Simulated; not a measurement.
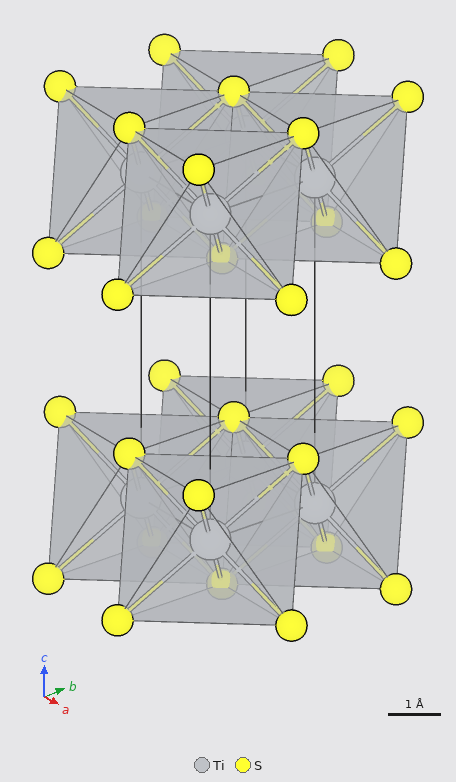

Figure 1. The input geometry (polyhedral view of the cell of the calculation, seen slightly off an axis; polyhedra are completed across the faces of the cell).

# Geometry relaxation of TiS$_{2}$

- system: TiS$_{2}$ (P-3m1, 3 atoms in the cell)
- method: DFT, PBE, all-electron LAPW, scalar-relativistic, no spin polarisation

It belongs to a series of runs on one base structure; here: cell and atoms relaxed, LAPW.

## Log
```
The last accepted step is kept in [file] (removed where the run ends without a failure and the disk answers)
LAPW: plane waves up to 8.686 Å⁻¹, error target 5.0e-4 eV per atom; small_component_spin mean_spin; S in spheres of 1.066 Å, 14 of its electrons in bands, Dirac shells []; Ti in spheres of 1.290 Å, 12 of its electrons in bands, Dirac shells [] (how accurate: hamiltonian.pseudopotentials.lapw.basis_error, Limitations)
Engine: dft, aarch64-unknown-linux-gnu
Pseudopotentials: kind: all_electron
Pseudopotential: Ti, LAPW, valence charge 12, lapw/all_electron/scalar/gaussian/Ti, Koelling and Harmon's equation, gaussian nucleus
Pseudopotential: S, LAPW, valence charge 14, lapw/all_electron/scalar/gaussian/S, Koelling and Harmon's equation, gaussian nucleus
Functional definition: PBE
  parameter kappa = 0.804
  parameter beta = 0.06672455060314922
  exchange = pbe_x(kappa = kappa, mu = beta*pi^2/3)
  correlation = pbe_c(beta = beta)
Crystal: 3 atoms, lattice volume = 66.376 Å³
Basis set: ecut = 287.46924951092507 eV, 727 PW (Γ), exchange–correlation at level 2
Bands: 24, of which v1, the nominal top of the filled ones, is band 20 counted from 1 (19 counted from 0)
Symmetry: 12 space group operations
Space group: P-3m1 (ITA 164), of the structure as read, at distance tolerance 4.0e-5 Å
k-points: 112 of 1008
Non-local potential: Ti, projectors of the file, none
Non-local potential: S, projectors of the file, none
Initial density: superposition of atomic densities (chi_scale 0.1, normalization cell, long waves kept (reshape's long-wave potential 0.21 eV rms))
Initial wavefunctions: plane waves of lowest kinetic energy (no species holds an atomic orbital)
Functional: x = pbe(κ = 0.804, μ = 0.2195149727645171), c = pbe(β = 0.06672455060314922)
iter 1 solved again at ethr=5.27e-3 eV; its pass at ethr=1.00e-1 eV (dr2=2.11e0 eV) is discarded
SCF iter   1: F=—  HF=-44963.486704 eV  |F-HF|=—  |Δ(HF+E_count)|=         —  Δρ=4.87e-2  dr2=2.11e0  ethr=5.27e-3  ⟨swp⟩=2.0  Hψ=19304  notcnv=0
preconditioner: auto → Resta (q_TF=auto, 2.507 Å⁻¹)  ε∞=6.5  [insulator: Δε(μ)=0.969 eV  Ē_g=7.809 eV  σ=0.050 eV  W_gap=1.00  n_scr=22 (ndim 8)  ℏωp=18.2 eV  f_vac=0.163  D(μ)=0.00/eV (n_scr^D=0)  ε∞_Penn≈6.5]
SCF iter   2: F=—  HF=-44963.512747 eV  |F-HF|=—  |Δ(HF+E_count)|=   2.60e-2  Δρ=5.15e-2  dr2=6.03e0  ethr=5.27e-3  ⟨swp⟩=3.0  Hψ=8814  notcnv=0  recentre
preconditioner: auto → LDOS  [metal: Δε(μ)=0.012 eV  Ē_g=6.108 eV  σ=0.050 eV  W_gap=0.06  n_scr=22 (ndim 8)  ℏωp=18.2 eV  f_vac=0.167  D(μ)=1.72/eV (n_scr^D=10)  β→1.0]
SCF iter   3: F=—  HF=-44962.816320 eV  |F-HF|=—  |Δ(HF+E_count)|=   6.96e-1  Δρ=2.77e-2  dr2=6.81e-1  ethr=5.27e-3  ⟨swp⟩=3.0  Hψ=8155  notcnv=0
iter 4 solved again at ethr=3.63e-5 eV; its pass at ethr=1.70e-3 eV (dr2=1.45e-2 eV) is discarded
SCF iter   4: F=—  HF=-44962.592218 eV  |F-HF|=—  |Δ(HF+E_count)|=   2.24e-1  Δρ=2.93e-3  dr2=1.40e-2  ethr=3.63e-5  ⟨swp⟩=2.6  Hψ=14179  notcnv=0
SCF iter   5: F=—  HF=-44962.591986 eV  |F-HF|=—  |Δ(HF+E_count)|=         —  Δρ=6.76e-4  dr2=4.41e-4  ethr=3.49e-5  ⟨swp⟩=2.9  Hψ=7837  notcnv=0
the basis was enlarged: its passes take 287.8 KiB over the memory plan, 1 of 1 planned eigensolver slots
SCF iter   6: F=—  HF=-44962.591796 eV  |F-HF|=—  |Δ(HF+E_count)|=   1.90e-4  Δρ=1.14e-4  dr2=4.35e-6  ethr=1.10e-6  ⟨swp⟩=2.8  Hψ=7806  notcnv=0
SCF iter   7: F=—  HF=-44962.591803 eV  |F-HF|=—  |Δ(HF+E_count)|=   6.88e-6  Δρ=3.89e-5  dr2=2.02e-6  ethr=1.09e-8  ⟨swp⟩=3.0  Hψ=8610  notcnv=0
SCF iter   8: F=—  HF=-44962.591802 eV  |F-HF|=—  |Δ(HF+E_count)|=   1.83e-7  Δρ=1.22e-5  dr2=1.97e-7  ethr=5.04e-9  ⟨swp⟩=2.0  Hψ=7665  notcnv=0
SCF iter   9: F=-44962.591802 eV  HF=-44962.591802 eV  |F-HF|=2.80e-9  |Δ(HF+E_count)|=   3.39e-8  Δρ=1.29e-6  dr2=1.52e-9  ethr=4.94e-10  ⟨swp⟩=2.1  Hψ=7677  notcnv=0
SCF 1 converged in 9 iterations: F = -44962.591802 eV  dr2 = 1.52e-9
relax step   1: F+E_penalty+E_count = -44962.59180238 eV  Δ(F+E_penalty+E_count) = +0.000e0 eV  max|allowed force component| = 3.758e-3 eV/Å  Δτ_max = 0.0000 Å  P = +0.008 GPa  Ω = 66.376 Å³  (9 SCF iters, accepted)
Initial density: handed on by an earlier stage of this run
Initial wavefunctions: those handed on with the density
iter 1 solved again at ethr=3.86e-12 eV; its pass at ethr=1.00e-1 eV (dr2=1.54e-9 eV) is discarded
SCF iter   1: F=—  HF=-44962.591802 eV  |F-HF|=—  |Δ(HF+E_count)|=         —  Δρ=1.28e-6  dr2=1.52e-9  ethr=3.86e-12  ⟨swp⟩=6.7  Hψ=13459  notcnv=0
preconditioner: auto → LDOS  [insulator: Δε(μ)=0.368 eV  Ē_g=6.897 eV  σ=0.050 eV  W_gap=0.53  n_scr=22 (ndim 8)  ℏωp=18.2 eV  f_vac=0.196  D(μ)=0.40/eV (n_scr^D=2)  ε∞_Penn≈8.0  β→1.0]
SCF iter   2: F=-44962.591802 eV  HF=-44962.591802 eV  |F-HF|=1.42e-8  |Δ(HF+E_count)|=   5.90e-8  Δρ=2.29e-6  dr2=7.23e-9  ethr=3.79e-12  ⟨swp⟩=3.0  Hψ=8563  notcnv=0
SCF 2 converged in 2 iterations: F = -44962.591802 eV  dr2 = 7.23e-9
relax step   2: F+E_penalty+E_count = -44962.59180237 eV  Δ(F+E_penalty+E_count) = +1.047e-8 eV  max|allowed force component| = 3.729e-3 eV/Å  Δτ_max = 0.0000 Å  P = +0.007 GPa  Ω = 66.376 Å³  stress off target by 3.27e-2 GPa  SCF on the basis re-selected at this cell (its energy is not comparable with the rows above)  (2 SCF iters)
```

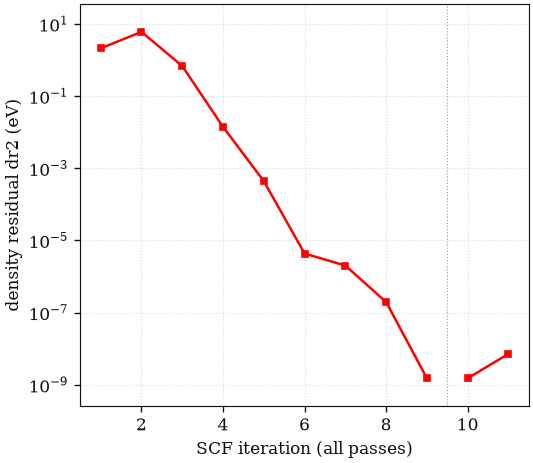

Figure 2. Convergence of the self-consistent field: density residual dr2 against the SCF iteration. The dotted lines part the SCF passes of the relaxation: geometry steps, rejected trials and re-solves on a re-selected basis. The passes take 9 and 2 iterations.

```
basis re-selected at this cell: Δ(F+E_penalty+E_count) = +1.047e-8 eV, ΔP = -0.000 GPa vs the last step (what re-selecting the basis moved, after the strain that the cell walked since its last selection, with what the two solves' SCF thresholds leave and, on support functions, any second-order correction that the steps lacked; it is no measure of the basis error at this ecutwfc). This SCF's stress stands 3.27e-2 GPa from its target on what of the cell is left free (relax.cell.stress_tol is 5.00e-2 GPa) and its largest allowed force component is 3.73e-3 eV/Å (relax.f_tol is 5.00e-3 eV/Å): within both
SCF converged after 2 iterations
Free energy (F): -44962.591802 eV
Harris-Foulkes:  -44962.591802 eV  (|F-HF|=1.42e-8)
Internal energy: -44962.588445 eV  (E = F + TS)
E sigma→0 (E₀):  -44962.590124 eV
Entropy (-TS):   -0.003357 eV (-1.119 meV/atom)
Fermi energy:    6.569545 eV
--- Per-component energies (eV) ---
  E_band       = -2757.289932
  E_kinetic    = 45281.188267
  E_xc         = -2543.399908
  E_electrostatic = -87700.376804  (all electrons and nuclei)
  E_smearing   = -0.003357  (= −TS)
  E_closure    = 0.000000  (closes the sum)
  E_atoms      = -44943.785933  (free atoms, spherical and without spin; not in F)
  Σ components = -44962.591802   (vs F -44962.591802, Δ=0.00e0)
  Basis errors (estimates in eV, not in F): energy 2.4e-4 per atom: plane waves 2.2e-4 (1.3e-4 summed), levels above the bands 3.4e-29, relativity 1.1e-8, radial functions 1.7e-5, core shells 6.7e-7; eigenvalues (radial functions only) 4.2e-7; not estimated: angular momenta, meshes, grids; target (lapw.basis_error) 5.0e-4; muffin-tin radii S 1.066 Å, Ti 1.290 Å
--- Forces (eV/Å), atoms counted from 1 ---
  atom   1  Ti     0.00000000     0.00000000     0.00000000
  atom   2  S      0.00000000    -0.00000000     0.00372907
  atom   3  S      0.00000000     0.00000000    -0.00372907
  max |Σ_I F_I| component: 6.78e-32 eV/Å
--- Stress (GPa, compression-positive) ---
       -0.005192       0.000000       0.000000
        0.000000      -0.005192      -0.000000
        0.000000      -0.000000       0.032695
  P = ⅓ Tr σ = 0.0074 GPa (0.074 kbar)
--- Band table (eV; the first three rows and the last of 112) ---
  k-point 0: bands = ["-198.5000", "-198.5000", "-143.2783", "-143.2783", "-143.2783", "-143.2783", "-143.2614", "-143.2614", "-51.1047", "-27.3357", "-27.2866", "-27.2866", "-6.9830", "-5.6771", "1.7619", "3.8122", "3.8122", "5.7180", "6.5996", "6.5996", "7.0294", "7.0294", "7.5140", "10.1623"]
  k-point 1: bands = ["-198.5000", "-198.5000", "-143.2783", "-143.2783", "-143.2783", "-143.2783", "-143.2614", "-143.2614", "-51.1047", "-27.3357", "-27.2866", "-27.2866", "-6.9717", "-5.6970", "1.8404", "3.8132", "3.8132", "5.5131", "6.5949", "6.5949", "7.0289", "7.0289", "7.6078", "10.1717"]
  k-point 2: bands = ["-198.5000", "-198.5000", "-143.2783", "-143.2783", "-143.2783", "-143.2783", "-143.2614", "-143.2614", "-51.1047", "-27.3357", "-27.2866", "-27.2866", "-6.9451", "-5.7427", "2.0374", "3.8155", "3.8155", "5.0876", "6.5846", "6.5846", "7.0279", "7.0279", "7.7641", "10.1928"]
  k-point 111: bands = ["-198.5000", "-198.5000", "-143.2783", "-143.2783", "-143.2783", "-143.2783", "-143.2614", "-143.2614", "-51.0915", "-27.3742", "-27.3742", "-27.3074", "-5.2599", "-5.2599", "2.3975", "2.3975", "2.6014", "3.8790", "4.2306", "4.2306", "7.7034", "8.1312", "8.1312", "9.9065"]
--- Relaxed structure (1 steps of the walk, 1 accepted, 1 SCFs on fresh bases) ---
  F+E_penalty+E_count = -44962.59180237 eV   max|allowed force component| = 3.729e-3 eV/Å   (the final SCF, on the basis selected at the relaxed cell)
  cell:  # Å, volume = 66.3757 Å³
    - [3.4141562554196576, 0.0, 0.0]
    - [-1.7070781277098288, 2.956746049682976, 0.0]
    - [0.0, 0.0, 6.5752368534]
  atoms:
    - { symbol: Ti, position: [0.0, 0.0, 0.0] }
    - { symbol: S, position: [0.33333333333333337, 0.6666666666666667, 0.21592776910000003] }
    - { symbol: S, position: [0.6666666666666667, 0.33333333333333337, 0.7840722309] }
```

## Trajectory as extended XYZ (Å, eV, eV/Å), 2 frames, from step=1 to step=2
```
3
Lattice="3.4142 0.0000 0.0000 -1.7071 2.9567 0.0000 0.0000 0.0000 6.5752" Properties=species:S:1:pos:R:3:forces:R:3 step=1 energy=-44962.59180 pressure_GPa=0.01
Ti    0.0000    0.0000    0.0000    0.0000   0.0000   0.0000
S     0.0000    1.9712    1.4198    0.0000   0.0000   0.0038
S     1.7071    0.9856    5.1555    0.0000   0.0000  -0.0038
3
Lattice="3.4142 0.0000 0.0000 -1.7071 2.9567 0.0000 0.0000 0.0000 6.5752" Properties=species:S:1:pos:R:3:forces:R:3 step=2 energy=-44962.59180 pressure_GPa=0.01
Ti    0.0000    0.0000    0.0000    0.0000   0.0000   0.0000
S     0.0000    1.9712    1.4198    0.0000   0.0000   0.0037
S     1.7071    0.9856    5.1555    0.0000   0.0000  -0.0037
```

This output came from the following input.

## Input file
```yaml
crystal:
  lattice:
    - [3.4141562554, 0.0, 0.0]
    - [-1.7070781277, 2.9567460497, 0.0]
    - [0.0, 0.0, 6.5752368534]
  atoms:
    - { symbol: Ti, position: [0.0, 0.0, 0.0] }
    - { symbol: S, position: [0.3333333333, 0.6666666667, 0.2159277691] }
    - { symbol: S, position: [0.6666666667, 0.3333333333, 0.7840722309] }
kpoints:
  mp_grid: { grid: [12, 12, 7] }
scf:
  occupations: { method: fermi_dirac, width: 0.05 }
hamiltonian:
  xc: pbe
  pseudopotentials: { kind: all_electron, lapw: { basis_error: 0.0005 } }
output:
  forces: true
  stress: true
  eigenvalues: true
relax:
  f_tol: 0.005
  max_steps: 12
  cell: {}
```

Launch command:
```bash
dft run input.yaml --threads 1 --pin off --max-ram 3072MiB --backend cpu --events-out ev --progress --plain --runs-dir out
```

## Summary

| quantity | value |
| --- | --- |
| outcome | converged |
| space group (tolerance 0.01 Å) | P-3m1 (164) |
| electrons in bands (core shells apart) | 40 |
| free energy | −44962.5918 eV |
| Fermi energy | 6.570 eV |
| pressure | 0.01 GPa |
| final volume | 66.38 Å³ |
| largest force (length of the vector) at the end | 0.004 eV/Å |
| final cell | a = 3.414 Å, b = 3.414 Å, c = 6.575 Å, α = 90.00°, β = 90.00°, γ = 120.00° |
| hardware | 1 thread of Arm Neoverse V1, 24 GiB of memory available, shared host |
| wall time | 71 s |
| peak memory | 0.7 GiB |
